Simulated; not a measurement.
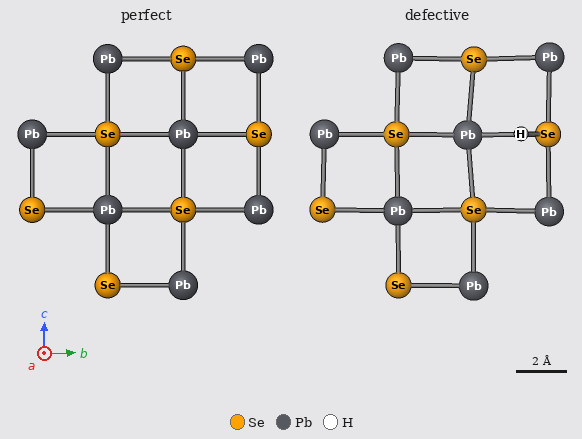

Left: perfect PbSe. Right: the same region with a pair of point defects, after relaxing the atoms in a supercell of 64 sites. A ball-and-stick model of the atoms within 6.0 Å of one point, in a slice 3.4 Å thick across the line of sight, seen along the a axis.

Method: DFT, PBEsol, PAW, plane waves. Settings: plane-wave cutoff 420 eV; k-point mesh 1 × 1 × 1; mesh shifted by (0.25, 0.25, 0.25); no spin polarisation. Fermi-Dirac smearing of 0.01 eV. A uniform background neutralises the charged cell. The axes drawn are those of the host's conventional cell.

> What kind of defect was made?

A lead atom is replaced by hydrogen and an extra lead atom is put between the host's atoms (an interstitial), the two sites 2.6 Å apart.

The charge state of the cell is +1.

> What does the relaxation do around it?

In the host the Pb atom has 6 Se at 3.05 Å; the H atom ends with 1 Se at 1.54 Å. The Pb atom starts at a place that has, in the undisturbed host, about 4 Se at 2.64 Å, 4 Pb at 2.64 Å around it and ends with 1 H at 2.55 Å, 3 Se at 2.89 to 3.03 Å. Of the host's atoms, a lead atom moves furthest from its site, by 0.33 Å. The H atom itself moves about 2.22 Å from where it was put, the exact value depending on how a shift of the host is counted. The Pb atom itself moves about 2.36 Å from where it was put, the exact value depending on how a shift of the host is counted.

Limits of the set-up: the cell is charged, on a uniform background, and energies carry no finite-size correction.

The PBEsol relaxation behind this (65 atoms in its input) took 19 s of wall time on one NVIDIA GB200 GPU, with 8 threads of Arm Neoverse V2. Command: `dft run in.yaml --threads 8 --pin off --max-ram 118750MiB --runs-dir r --events-out ev --progress --plain --backend cuda --devices 0, --max-vram 170GiB`. The machine was shared with other jobs. The program was a development build.
